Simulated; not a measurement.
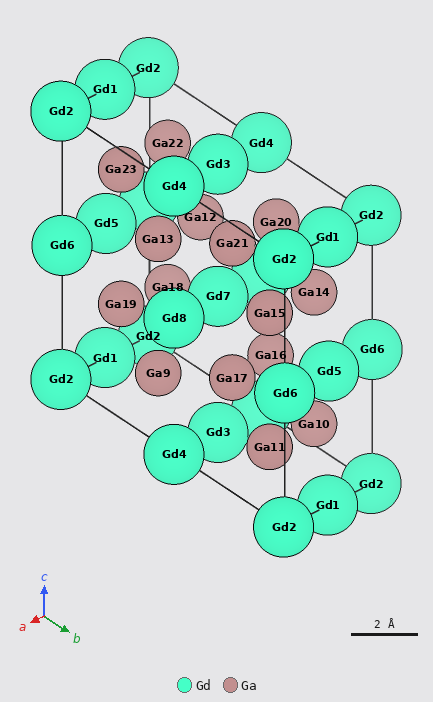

Fig. 1: The input geometry (spheres-only view of the cell of the calculation, seen slightly off an axis; atoms are numbered from 1 in the order of the input). An atom can appear more than once, as a periodic image.

Single-point calculation, with input and output: Gd₈Ga₁₅ (part 1 of 2)

- system: Gd₈Ga₁₅ (defect cell, 23 atoms in the cell)
- method: DFT, PBEsol, plane waves, PAW, spin-polarised

Some settings of this run were made unusual or wrong on purpose. Figures and captions count atoms from 1; the log counts them from 0 in places.

## Output
```
Engine: dft, aarch64-unknown-linux-gnu
Pseudopotentials: kind: paw
Pseudopotential: Gd, paw, valence charge 18, recommended cutoff 420 eV (normal), Gd.paw
Pseudopotential: Ga, paw, valence charge 13, recommended cutoff 420 eV (normal), Ga.paw
Functional definition: PBEsol
  exchange = pbesol_x
  correlation = pbesol_c
Crystal: 23 atoms, lattice volume = 494.767 Å³
Basis set: ecut = 420 eV, 9651 PW (Γ), exchange–correlation on 120×120×120 points (8 copies of the dense FFT grid, shifted against one another)
Bands: 241, of which v1, the nominal top of the filled ones, is band 170 counted from 1 (169 counted from 0)
Symmetry: 12 space group operations
Space group: P-6m2 (ITA 187), of the structure as read, at distance tolerance 7.9e-5 Å
Magnetic group: BNS 187.209 (UNI 1439), of the structure as read, at distance tolerance 7.9e-5 Å
k-points: 6 of 27 (time reversal used)
Non-local potential: Gd, projectors of the file, l = 0: 3, l = 1: 2, l = 2: 2, l = 3: 3
Non-local potential: Ga, projectors of the file, l = 0: 2, l = 1: 2, l = 2: 3, l = 3: 1
PAW form: soft (Blöchl's): semilocal exchange-correlation on the pseudo side does not see the compensation charge
PAW frozen core: Gd, regenerated for the run's functional, and the local potential with it (the file was generated under x = pbe(κ = 0.804, μ = 0.2195149727645171), c = pbe(β = 0.06672455060314922))
PAW frozen core: Ga, regenerated for the run's functional, and the local potential with it (the file was generated under x = pbe(κ = 0.804, μ = 0.2195149727645171), c = pbe(β = 0.06672455060314922))
PAW one-centre angular grid: Gd, 590 points (default); XC on 64 Gauss nodes
PAW one-centre angular grid: Ga, 590 points (default); XC on 64 Gauss nodes
Initial density: superposition of atomic densities (chi_scale 0.1, normalization cell, long waves kept (reshape's long-wave potential 0.02 eV rms))
Starting moments: Σ|m| = 61.76 μB on 8 of 23 sites
Initial wavefunctions: pseudopotential atomic-orbital guess
Functional: x = pbesol(κ = 0.804, μ = 0.12345679012345678), c = pbesol(β = 0.046)
SCF iter   1: F=—  HF=-129969.177673 eV  |F-HF|=—  |Δ(HF+E_count)|=         —  Δρ=1.95e-1 (↑1.57e-1 ↓1.95e-1)  dr2=1.47e1  dr2_m=1.37e2  M=61.483 μB ∫|m|=62.135 μB  β_m=1.00  ethr=3.10e-3  ⟨swp⟩=5.9  Hψ=10237  notcnv=0  defer=6
preconditioner: auto → Kerker (q_TF=auto, 2.562 Å⁻¹)  [metal: Δε(μ)=0.016 eV  Ē_g=12.491 eV  σ=0.050 eV  W_gap=0.18  n_scr=144 (ndim 8)  ℏωp=30.0 eV  f_vac=0.000  D(μ)=13.06/eV (n_scr^D=82)]
spin=Collinear: Kerker preconditioning applied to the charge; magnetization (m = ρ↑ − ρ↓) channel mixes plain (no charge-response kernel on spin).
SCF iter   2: F=—  HF=-129944.813402 eV  |F-HF|=—  |Δ(HF+E_count)|=    2.44e1  Δρ=1.75e-2 (↑1.55e-2 ↓1.75e-2)  dr2=4.78e0  dr2_m=2.72e-1  M=57.855 μB ∫|m|=58.342 μB  β_m=0.30  ethr=3.10e-3  ⟨swp⟩=2.5  Hψ=6040  notcnv=0  defer=430
SCF iter   3: F=—  HF=-129967.596669 eV  |F-HF|=—  |Δ(HF+E_count)|=    2.28e1  Δρ=2.43e-2 (↑9.21e-3 ↓2.43e-2)  dr2=3.91e0  dr2_m=5.50e-1  M=58.679 μB ∫|m|=59.319 μB  β_m=0.30  ethr=1.41e-3  ⟨swp⟩=3.2  Hψ=5678  notcnv=0  defer=445
SCF iter   4: F=—  HF=-129977.322408 eV  |F-HF|=—  |Δ(HF+E_count)|=    9.73e0  Δρ=1.46e-2 (↑5.56e-3 ↓1.46e-2)  dr2=1.26e0  dr2_m=2.76e-1  M=58.552 μB ∫|m|=59.111 μB  β_m=0.30  ethr=1.15e-3  ⟨swp⟩=2.1  Hψ=4547  notcnv=0  defer=443
SCF iter   5: F=—  HF=-129982.218789 eV  |F-HF|=—  |Δ(HF+E_count)|=    4.90e0  Δρ=7.29e-3 (↑7.29e-3 ↓4.98e-3)  dr2=8.73e-2  dr2_m=1.48e-1  M=58.307 μB ∫|m|=58.761 μB  β_m=0.30  ethr=3.73e-4  ⟨swp⟩=3.0  Hψ=5327  notcnv=0  defer=437
SCF iter   6: F=—  HF=-129984.549046 eV  |F-HF|=—  |Δ(HF+E_count)|=    2.33e0  Δρ=5.71e-3 (↑5.71e-3 ↓3.50e-3)  dr2=4.17e-2  dr2_m=8.76e-2  M=58.261 μB ∫|m|=58.696 μB  β_m=0.30  ethr=2.58e-5  ⟨swp⟩=2.5  Hψ=5213  notcnv=0  defer=437
SCF iter   7: F=—  HF=-129985.646474 eV  |F-HF|=—  |Δ(HF+E_count)|=    1.10e0  Δρ=3.39e-3 (↑3.39e-3 ↓2.78e-3)  dr2=5.45e-3  dr2_m=4.20e-2  M=58.232 μB ∫|m|=58.653 μB  β_m=0.30  ethr=1.23e-5  ⟨swp⟩=2.5  Hψ=5242  notcnv=0  defer=437
SCF iter   8: F=—  HF=-129986.207729 eV  |F-HF|=—  |Δ(HF+E_count)|=   5.61e-1  Δρ=2.49e-3 (↑2.49e-3 ↓2.07e-3)  dr2=3.24e-3  dr2_m=2.31e-2  M=58.196 μB ∫|m|=58.600 μB  β_m=0.30  ethr=1.61e-6  ⟨swp⟩=2.1  Hψ=5306  notcnv=0  defer=437
Mixer restart at iter 8: flushing history
spin-set hold released at iteration 8 (site moments contracting): the magnetisation degrees of freedom join the quasi-Newton model from the next iteration; the mixer history was flushed
SCF iter   9: F=—  HF=-129986.488947 eV  |F-HF|=—  |Δ(HF+E_count)|=   2.81e-1  Δρ=2.01e-3 (↑1.67e-3 ↓2.01e-3)  dr2=2.54e-3  dr2_m=1.49e-2  M=58.198 μB ∫|m|=58.597 μB  β_m=0.65  ethr=9.56e-7  ⟨swp⟩=2.0  Hψ=4865  notcnv=0  defer=437
SCF iter  10: F=—  HF=-129986.784602 eV  |F-HF|=—  |Δ(HF+E_count)|=   2.96e-1  Δρ=1.08e-3 (↑4.58e-4 ↓1.08e-3)  dr2=9.16e-3  dr2_m=5.92e-4  M=58.095 μB ∫|m|=58.453 μB  β_m=0.53  ethr=7.48e-7  ⟨swp⟩=3.0  Hψ=5411  notcnv=0  defer=437
SCF iter  11: F=—  HF=-129986.777505 eV  |F-HF|=—  |Δ(HF+E_count)|=   7.10e-3  Δρ=4.33e-4 (↑2.68e-4 ↓4.33e-4)  dr2=2.98e-3  dr2_m=5.65e-5  M=58.145 μB ∫|m|=58.511 μB  β_m=0.60  ethr=7.48e-7  ⟨swp⟩=2.8  Hψ=5260  notcnv=0  defer=437
SCF iter  12: F=—  HF=-129986.777064 eV  |F-HF|=—  |Δ(HF+E_count)|=   4.41e-4  Δρ=1.61e-4 (↑1.28e-4 ↓1.61e-4)  dr2=6.02e-4  dr2_m=6.68e-6  M=58.133 μB ∫|m|=58.494 μB  β_m=0.73  ethr=7.48e-7  ⟨swp⟩=1.4  Hψ=3035  notcnv=0  defer=437
SCF iter  13: F=—  HF=-129986.776993 eV  |F-HF|=—  |Δ(HF+E_count)|=   7.03e-5  Δρ=1.23e-4 (↑5.84e-5 ↓1.23e-4)  dr2=2.14e-4  dr2_m=8.35e-6  M=58.123 μB ∫|m|=58.480 μB  β_m=0.60  ethr=1.77e-7  ⟨swp⟩=2.0  Hψ=4487  notcnv=0  defer=437
SCF iter  14: F=—  HF=-129986.776950 eV  |F-HF|=—  |Δ(HF+E_count)|=   4.34e-5  Δρ=4.79e-5 (↑2.80e-5 ↓4.79e-5)  dr2=3.77e-5  dr2_m=2.14e-6  M=58.122 μB ∫|m|=58.479 μB  β_m=0.80  ethr=6.31e-8  ⟨swp⟩=2.0  Hψ=4363  notcnv=0  defer=437
SCF iter  15: F=—  HF=-129986.776957 eV  |F-HF|=—  |Δ(HF+E_count)|=   7.20e-6  Δρ=3.02e-5 (↑2.32e-5 ↓3.02e-5)  dr2=1.72e-5  dr2_m=2.15e-7  M=58.120 μB ∫|m|=58.476 μB  β_m=0.63  ethr=1.11e-8  ⟨swp⟩=2.0  Hψ=4491  notcnv=0  defer=437
SCF iter  16: F=—  HF=-129986.776409 eV  |F-HF|=—  |Δ(HF+E_count)|=   5.48e-4  Δρ=7.73e-6 (↑7.01e-6 ↓7.73e-6)  dr2=2.96e-6  dr2_m=5.51e-8  M=58.120 μB ∫|m|=58.475 μB  β_m=0.82  ethr=5.06e-9  ⟨swp⟩=2.0  Hψ=4150  notcnv=0  defer=437
SCF iter  17: F=—  HF=-129986.776409 eV  |F-HF|=—  |Δ(HF+E_count)|=   1.42e-7  Δρ=3.57e-6 (↑2.61e-6 ↓3.57e-6)  dr2=3.27e-7  dr2_m=1.32e-8  M=58.120 μB ∫|m|=58.475 μB  β_m=0.91  ethr=8.72e-10  ⟨swp⟩=2.0  Hψ=4491  notcnv=0  defer=437
SCF iter  18: F=—  HF=-129986.776409 eV  |F-HF|=—  |Δ(HF+E_count)|=   2.78e-8  Δρ=1.18e-6 (↑1.02e-6 ↓1.18e-6)  dr2=3.82e-8  dr2_m=1.29e-9  M=58.120 μB ∫|m|=58.475 μB  β_m=0.95  ethr=9.65e-11  ⟨swp⟩=2.0  Hψ=3353  notcnv=0  defer=437
SCF iter  19: F=—  HF=-129986.776409 eV  |F-HF|=—  |Δ(HF+E_count)|=   1.60e-8  Δρ=1.74e-6 (↑1.02e-6 ↓1.74e-6)  dr2=3.77e-8  dr2_m=7.35e-10  M=58.120 μB ∫|m|=58.475 μB  β_m=0.71  ethr=1.13e-11  ⟨swp⟩=2.0  Hψ=4494  notcnv=0  defer=437
SCF iter  20: F=—  HF=-129986.776409 eV  |F-HF|=—  |Δ(HF+E_count)|=   1.61e-8  Δρ=3.11e-7 (↑3.11e-7 ↓2.96e-7)  dr2=2.26e-9  dr2_m=4.82e-11  M=58.120 μB ∫|m|=58.476 μB  β_m=0.83  ethr=1.11e-11  ⟨swp⟩=2.0  Hψ=4491  notcnv=0  defer=437
SCF iter  21: F=—  HF=-129986.776409 eV  |F-HF|=—  |Δ(HF+E_count)|=  2.04e-10  Δρ=1.27e-7 (↑1.14e-7 ↓1.27e-7)  dr2=2.92e-10  dr2_m=5.07e-12  M=58.120 μB ∫|m|=58.476 μB  β_m=0.86  ethr=6.68e-13 (applied; sched 1.00e-12)  ⟨swp⟩=2.0  Hψ=3148  notcnv=0  defer=437
SCF iter  22: F=—  HF=-129986.776409 eV  |F-HF|=—  |Δ(HF+E_count)|=  2.91e-11  Δρ=7.31e-8 (↑5.81e-8 ↓7.31e-8)  dr2=9.91e-11  dr2_m=1.10e-12  M=58.120 μB ∫|m|=58.476 μB  β_m=0.74  ethr=8.61e-14 (applied; sched 1.00e-12)  ⟨swp⟩=2.0  Hψ=4270  notcnv=0  defer=437
SCF iter  23: F=—  HF=-129986.776409 eV  |F-HF|=—  |Δ(HF+E_count)|=    0.00e0  Δρ=3.21e-8 (↑2.72e-8 ↓3.21e-8)  dr2=1.55e-11  dr2_m=1.02e-12  M=58.120 μB ∫|m|=58.476 μB  β_m=0.72  ethr=2.92e-14 (applied; sched 1.00e-12)  ⟨swp⟩=2.0  Hψ=4107  notcnv=0  defer=437
SCF iter  24: F=—  HF=-129986.776409 eV  |F-HF|=—  |Δ(HF+E_count)|=  4.37e-11  Δρ=1.15e-8 (↑1.02e-8 ↓1.15e-8)  dr2=2.70e-12  dr2_m=1.56e-13  M=58.120 μB ∫|m|=58.476 μB  β_m=0.73  ethr=4.57e-15 (applied; sched 1.00e-12)  ⟨swp⟩=2.0  Hψ=4106  notcnv=0  defer=437
SCF iter  25: F=—  HF=-129986.776409 eV  |F-HF|=—  |Δ(HF+E_count)|=  2.91e-11  Δρ=7.14e-9 (↑6.21e-9 ↓7.14e-9)  dr2=9.39e-13  dr2_m=2.61e-14  M=58.120 μB ∫|m|=58.476 μB  β_m=0.74  ethr=7.95e-16 (applied; sched 1.00e-12)  ⟨swp⟩=2.0  Hψ=4107  notcnv=0  defer=437
SCF iter  26: F=—  HF=-129986.776409 eV  |F-HF|=—  |Δ(HF+E_count)|=  1.46e-11  Δρ=2.54e-9 (↑1.78e-9 ↓2.54e-9)  dr2=1.34e-13  dr2_m=4.65e-15  M=58.120 μB ∫|m|=58.476 μB  β_m=0.87  ethr=2.77e-16 (applied; sched 1.00e-12)  ⟨swp⟩=2.0  Hψ=4296  notcnv=0  defer=437
SCF iter  27: F=—  HF=-129986.776409 eV  |F-HF|=—  |Δ(HF+E_count)|=    0.00e0  Δρ=2.97e-9 (↑1.47e-9 ↓2.97e-9)  dr2=1.19e-13  dr2_m=3.89e-15  M=58.120 μB ∫|m|=58.476 μB  β_m=0.63  ethr=3.94e-17 (applied; sched 1.00e-12)  ⟨swp⟩=2.0  Hψ=4444  notcnv=0  defer=437
SCF iter  28: F=—  HF=-129986.776409 eV  |F-HF|=—  |Δ(HF+E_count)|=  2.91e-11  Δρ=4.06e-10 (↑4.06e-10 ↓4.06e-10)  dr2=4.05e-15  dr2_m=1.25e-16  M=58.120 μB ∫|m|=58.476 μB  β_m=0.62  ethr=3.52e-17 (applied; sched 1.00e-12)  ⟨swp⟩=2.0  Hψ=4434  notcnv=0  defer=437
SCF iter  29: F=—  HF=-129986.776409 eV  |F-HF|=—  |Δ(HF+E_count)|=  1.46e-11  Δρ=3.23e-10 (↑2.52e-10 ↓3.23e-10)  dr2=1.97e-15  dr2_m=6.99e-17  M=58.120 μB ∫|m|=58.476 μB  β_m=0.65  ethr=1.19e-18 (applied; sched 1.00e-12)  ⟨swp⟩=2.0  Hψ=4447  notcnv=0  defer=437
SCF iter  30: F=—  HF=-129986.776409 eV  |F-HF|=—  |Δ(HF+E_count)|=  1.46e-11  Δρ=2.32e-10 (↑1.18e-10 ↓2.32e-10)  dr2=9.19e-16  dr2_m=3.83e-17  M=58.120 μB ∫|m|=58.476 μB  β_m=0.73  ethr=9.19e-19 (applied; sched 1.00e-12)  ⟨swp⟩=2.0  Hψ=4380  notcnv=0  defer=437
SCF iter  31: F=—  HF=-129986.776409 eV  |F-HF|=—  |Δ(HF+E_count)|=  2.91e-11  Δρ=9.52e-11 (↑6.04e-11 ↓9.52e-11)  dr2=2.08e-16  dr2_m=5.41e-18  M=58.120 μB ∫|m|=58.476 μB  β_m=0.73  ethr=9.19e-19 (applied; sched 1.00e-12)  ⟨swp⟩=1.0  Hψ=2455  notcnv=0  defer=437
SCF iter  32: F=—  HF=-129986.776409 eV  |F-HF|=—  |Δ(HF+E_count)|=    0.00e0  Δρ=2.22e-11 (↑2.03e-11 ↓2.22e-11)  dr2=1.86e-17  dr2_m=1.72e-19  M=58.120 μB ∫|m|=58.476 μB  β_m=0.86  ethr=9.19e-19 (applied; sched 1.00e-12)  ⟨swp⟩=1.0  Hψ=2455  notcnv=0  defer=437
SCF iter  33: F=—  HF=-129986.776409 eV  |F-HF|=—  |Δ(HF+E_count)|=  1.46e-11  Δρ=1.49e-11 (↑1.19e-11 ↓1.49e-11)  dr2=3.36e-18  dr2_m=7.22e-20  M=58.120 μB ∫|m|=58.476 μB  β_m=0.73  ethr=9.19e-19 (applied; sched 1.00e-12)  ⟨swp⟩=1.0  Hψ=2455  notcnv=0  defer=437
SCF iter  34: F=—  HF=-129986.776409 eV  |F-HF|=—  |Δ(HF+E_count)|=  4.37e-11  Δρ=7.00e-12 (↑6.86e-12 ↓7.00e-12)  dr2=1.11e-18  dr2_m=6.88e-21  M=58.120 μB ∫|m|=58.476 μB  β_m=0.66  ethr=9.19e-19 (applied; sched 1.00e-12)  ⟨swp⟩=1.0  Hψ=2455  notcnv=0  defer=437
SCF iter  35: F=—  HF=-129986.776409 eV  |F-HF|=—  |Δ(HF+E_count)|=  2.91e-11  Δρ=2.18e-12 (↑2.00e-12 ↓2.18e-12)  dr2=1.52e-19  dr2_m=3.82e-21  M=58.120 μB ∫|m|=58.476 μB  β_m=0.79  ethr=9.19e-19 (applied; sched 1.00e-12)  ⟨swp⟩=1.0  Hψ=2455  notcnv=0  defer=437
SCF iter  36: F=—  HF=-129986.776409 eV  |F-HF|=—  |Δ(HF+E_count)|=  2.91e-11  Δρ=1.48e-11 (↑1.48e-11 ↓1.17e-11)  dr2=2.38e-18  dr2_m=1.97e-19  M=58.120 μB ∫|m|=58.476 μB  β_m=0.79  ethr=9.19e-19 (applied; sched 1.00e-12)  ⟨swp⟩=2.0  Hψ=3716  notcnv=0  defer=437
SCF iter  37: F=—  HF=-129986.776409 eV  |F-HF|=—  |Δ(HF+E_count)|=    0.00e0  Δρ=1.40e-11 (↑1.40e-11 ↓1.11e-11)  dr2=2.16e-18  dr2_m=1.77e-19  M=58.120 μB ∫|m|=58.476 μB  β_m=0.90  ethr=9.19e-19 (applied; sched 1.00e-12)  ⟨swp⟩=1.0  Hψ=2455  notcnv=0  defer=437
SCF iter  38: F=—  HF=-129986.776409 eV  |F-HF|=—  |Δ(HF+E_count)|=  2.91e-11  Δρ=1.20e-11 (↑1.20e-11 ↓9.44e-12)  dr2=1.69e-18  dr2_m=1.29e-19  M=58.120 μB ∫|m|=58.476 μB  β_m=0.73  ethr=9.19e-19 (applied; sched 1.00e-12)  ⟨swp⟩=1.0  Hψ=2455  notcnv=0  defer=437
SCF iter  39: F=—  HF=-129986.776409 eV  |F-HF|=—  |Δ(HF+E_count)|=  2.91e-11  Δρ=9.83e-12 (↑9.83e-12 ↓7.46e-12)  dr2=1.10e-18  dr2_m=8.68e-20  M=58.120 μB ∫|m|=58.476 μB  β_m=0.58  ethr=9.19e-19 (applied; sched 1.00e-12)  ⟨swp⟩=1.0  Hψ=2455  notcnv=0  defer=437
SCF iter  40: F=—  HF=-129986.776409 eV  |F-HF|=—  |Δ(HF+E_count)|=  2.91e-11  Δρ=8.34e-12 (↑8.34e-12 ↓6.37e-12)  dr2=8.36e-19  dr2_m=6.23e-20  M=58.120 μB ∫|m|=58.476 μB  β_m=0.53  ethr=9.19e-19 (applied; sched 1.00e-12)  ⟨swp⟩=1.0  Hψ=2455  notcnv=0  defer=437
SCF iter  41: F=—  HF=-129986.776409 eV  |F-HF|=—  |Δ(HF+E_count)|=  1.46e-11  Δρ=4.17e-12 (↑4.17e-12 ↓3.25e-12)  dr2=2.35e-19  dr2_m=1.50e-20  M=58.120 μB ∫|m|=58.476 μB  β_m=0.60  ethr=9.19e-19 (applied; sched 1.00e-12)  ⟨swp⟩=1.0  Hψ=2455  notcnv=0  defer=437
SCF iter  42: F=—  HF=-129986.776409 eV  |F-HF|=—  |Δ(HF+E_count)|=    0.00e0  Δρ=6.70e-13 (↑6.70e-13 ↓6.35e-13)  dr2=1.50e-20  dr2_m=2.90e-22  M=58.120 μB ∫|m|=58.476 μB  β_m=0.73  ethr=9.19e-19 (applied; sched 1.00e-12)  ⟨swp⟩=1.0  Hψ=2455  notcnv=0  defer=437
SCF iter  43: F=-129986.776409 eV  HF=-129986.776409 eV  |F-HF|=0.00e0  |Δ(HF+E_count)|=  1.46e-11  Δρ=4.69e-13 (↑2.61e-13 ↓4.69e-13)  dr2=4.47e-21  dr2_m=1.72e-22  M=58.120 μB ∫|m|=58.476 μB  ethr=1.00e-12  ⟨swp⟩=8.2  Hψ=8136  notcnv=0
SCF 1 converged in 43 iterations: F = -129986.776409 eV  dr2 = 4.47e-21
  greatest PAW one-centre occupation: 0.998 electrons in one spin orbital (limit 2), on the Gd atom at site 7 (counted from 0), in its partial waves of l = 0
```

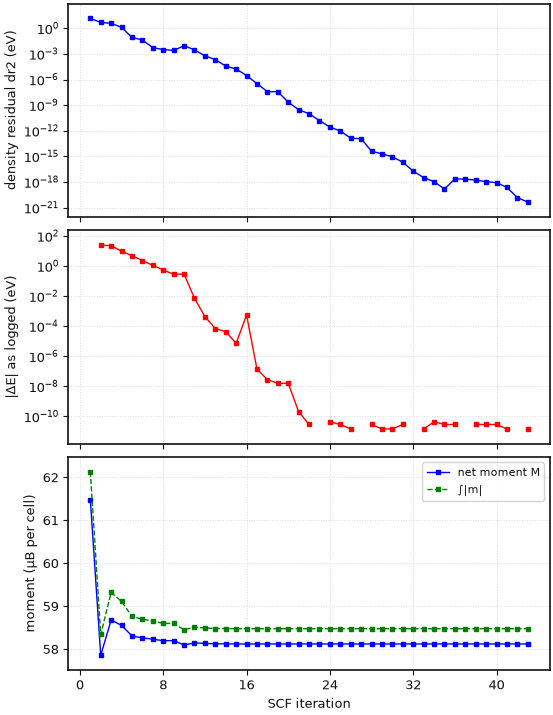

Fig. 2: Convergence of the self-consistent field: density residual dr2, size of the energy change and magnetic moment against the SCF iteration. The residual falls unevenly and jumps up by a factor of two or more 2 times on the way down. The net moment goes from 61.5 to 58.1 μB per cell.

```
SCF converged after 43 iterations
Magnetization: 58.1201 μB (198.5600 up, 140.4400 down)
Absolute magnetization: 58.4531 μB (∫|ρ↑−ρ↓|, with the PAW one-centre terms)
Spin contamination: 0.1343 ħ² per cell (⟨S²⟩ above its minimum at these occupations)
Per-site moments (μB) at R_I (Å): [(7.050773823830455, 1.2801752244062756), (7.05077382383046, 1.2801752244062756), (7.050773823830455, 1.2801752244062756), (7.050773823830448, 1.2801752244062756), (7.038733723685998, 1.2857674216193895), (7.038733723686, 1.28576742161939), (7.05077382383045, 1.2801752244062758), (7.050773823830445, 1.2801752244062758), (-0.0035645831171885285, 0.9935880883373371), (0.00017988756985493843, 1.01596892784132), (-0.012471659108051519, 0.9964756150025208), (0.0001798875698563257, 1.0159689278413204), (-0.01247165910805171, 0.9964756150025211), (0.00017988756985642937, 1.0159689278413204), (-0.012471659108051801, 0.9964756150025211), (0.012498145193024102, 1.0277897264860993), (-0.008124326917792177, 0.9935880883373376), (0.012498145193024378, 1.0277897264860993), (-0.008124326917792107, 0.9935880883373371), (-0.005772295639053551, 1.01596892784132), (-0.005242694940455029, 0.9964756150025208), (0.012498145193024517, 1.0277897264860993), (-0.00812432691779225, 0.9935880883373376)]
Free energy (F): -129986.776409 eV
Harris-Foulkes:  -129986.776409 eV  (|F-HF|=0.00e0)
Internal energy: -129986.764494 eV  (E = F + TS)
E sigma→0 (E₀):  -129986.770452 eV
Entropy (-TS):   -0.011915 eV (-0.518 meV/atom)
Fermi energy:    11.745314 eV
--- Per-component energies (eV) ---
  E_band       = -370.854946
  E_kinetic    = 4977.929534
  E_local      = -43447.554792  (includes V_loc(G=0)·N_el)
  E_nonlocal   = 8682.834891
  E_hartree    = 19634.680490
  E_xc         = -2899.277975
  E_vxc        = -2913.884452  (∫ρ·V_xc dr)
  E_paw        = -79973.777250  (= ΣΔE_a)
  E_vpaw       = -6939.539501  (= ΣTr[D̂ρ^β])
  E_aug_tail   = -0.001606  (compensation charges beyond the density's cutoff)
  E_ewald      = -36979.831820
  E_core_change = 18.234034  (= ΣΔE_core)
  E_smearing   = -0.011915  (= −TS)
  E_closure    = 0.000000  (closes the sum)
  Σ components = -129986.776409   (vs F -129986.776409, Δ=0.00e0)
--- Forces (eV/Å), atoms counted from 1 ---
  atom   1  Gd    -0.00048181     0.00027818     0.00140745
  atom   2  Gd    -0.00048181     0.00027818    -0.00140745
  atom   3  Gd    -0.00000000    -0.00055635     0.00140745
  atom   4  Gd    -0.00000000    -0.00055635    -0.00140745
  atom   5  Gd     0.00000000     0.00000000     0.00840976
  atom   6  Gd     0.00000000     0.00000000    -0.00840976
  atom   7  Gd     0.00048181     0.00027818     0.00140745
  atom   8  Gd     0.00048181     0.00027818    -0.00140745
  atom   9  Ga    -0.00000000    -0.00000000    -0.00000000
  atom  10  Ga     0.00567184     0.00327464    -0.00000000
  atom  11  Ga     0.00125808     0.00072635    -0.00000000
  atom  12  Ga    -0.00567184     0.00327464    -0.00000000
  atom  13  Ga    -0.00125808     0.00072635    -0.00000000
  atom  14  Ga    -0.00000000    -0.00654928    -0.00000000
  atom  15  Ga    -0.00000000    -0.00145271    -0.00000000
  atom  16  Ga     0.00273332    -0.00157808     0.00000000
  atom  17  Ga    -0.00432285     0.00249580     0.00000000
  atom  18  Ga     0.00000000     0.00315617     0.00000000
  atom  19  Ga    -0.00000000    -0.00499160     0.00000000
  atom  20  Ga     0.00000000    -0.00000000     0.00000000
  atom  21  Ga     0.00000000     0.00000000     0.00000000
  atom  22  Ga    -0.00273332    -0.00157808     0.00000000
  atom  23  Ga     0.00432285     0.00249580     0.00000000
  max |Σ_I F_I| component: 4.68e-17 eV/Å
--- Band table (eV; the first three rows and the last of 12) ---
```

Time and hardware: the run behind this (23 atoms in its input) took 2.1 min of wall time on 8 threads of Arm Neoverse V2, with a peak memory of 4.5 GiB. Launch command: `dft run input.yaml --threads 8 --pin off --max-ram 14336MiB --backend cpu --events-out ev --progress --plain --runs-dir out`. The host was shared, so the time is rough. The program was a development build.
